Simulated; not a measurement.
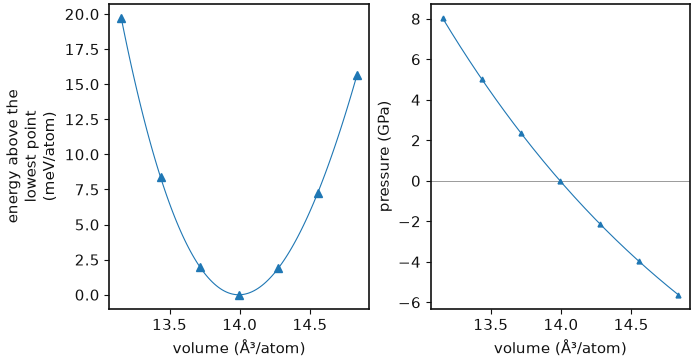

Energy above the lowest point and pressure against volume for YbO, space group Fm-3m (No. 225) (one of a set of cubic test structures, which need not be the stable phase).

A third-order Birch–Murnaghan fit gives V0 = 13.99 Å³/atom, B0 = 111 GPa and B′ = 5.0. The energy above the lowest point is 19.7 meV/atom at volume 13.16 Å³/atom and 15.7 meV/atom at 14.84 Å³/atom; the lowest computed point is at volume 14.00 Å³/atom (0.0 meV/atom), and no other minimum shows. The pressure falls from 8.0 GPa at volume 13.16 Å³/atom to −5.6 GPa at 14.84 Å³/atom, and changes sign near 13.99 Å³/atom.

Calculation (development build): equation of state of a cubic crystal from periodic Kohn-Sham density functional theory without spin, third-order Birch-Murnaghan fit to the free energies; pressure corrected for the finite basis. Level: PBE.

```csv
setting,value
structure type,rock salt
atoms in cell,2
space group number,225
lattice centring,face-centred primitive
k mesh,39×39×39
occupation method,Fermi–Dirac
occupation width,0.06123 eV
wave cutoff,420 eV
datasets,soft-1 PAW
density tolerance,1e-07 eV
bands,19
density cutoff ratio,4
search for lower states,default
```
